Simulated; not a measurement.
Structure of Pm:

```xyz
4
Lattice="5.1219 0.0000 0.0000 0.0000 5.1219 0.0000 0.0000 0.0000 5.1219" Properties=species:S:1:pos:R:3 pbc="T T T"
Pm    0.0000    0.0000    0.0000
Pm    0.0000    2.5610    2.5610
Pm    2.5610    0.0000    2.5610
Pm    2.5610    2.5610    0.0000
```

Structure used: the input geometry of an electronic-structure calculation (not necessarily at equilibrium); the starting structure was generated, so it need not be a known form of this composition.

Which powder rings are expected with λ = 0.7107 Å and a flat detector at 200 mm? List the innermost 6, leaving out those under 3 % of the strongest.

| ring | radius | 2θ (°) | d (Å) | hkl |
| --- | --- | --- | --- | --- |
| 1 | 49.1 mm | 13.80 | 2.96 | 111 |
| 2 | 57.2 mm | 15.95 | 2.56 | 200 |
| 3 | 83.4 mm | 22.63 | 1.811 | 220 |
| 4 | 100.2 mm | 26.61 | 1.544 | 311 |
| 5 | 105.5 mm | 27.81 | 1.479 | 222 |
| 6 | 126.1 mm | 32.22 | 1.280 | 400 |

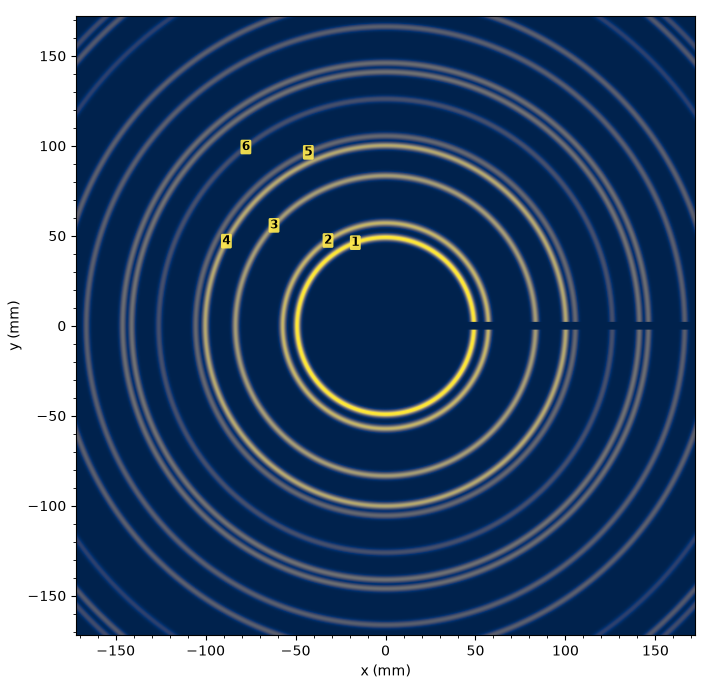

Simulated X-ray powder rings on a flat area detector normal to the beam: λ = 0.7107 Å, sample-to-detector distance 200 mm, axes in mm from the beam centre, for a fine-grained powder without texture. Kinematic intensities with B = 0.3 Å² for all atoms, without absorption; brightness goes as intensity to the power 0.5, clipped at the top. Reflections closer than the ring width show as one ring. The numbers mark the rings of the table.

Timing: the PBE+U single point behind this needed 13 s of wall time on 4 threads (processor not recorded). The program was a development build.
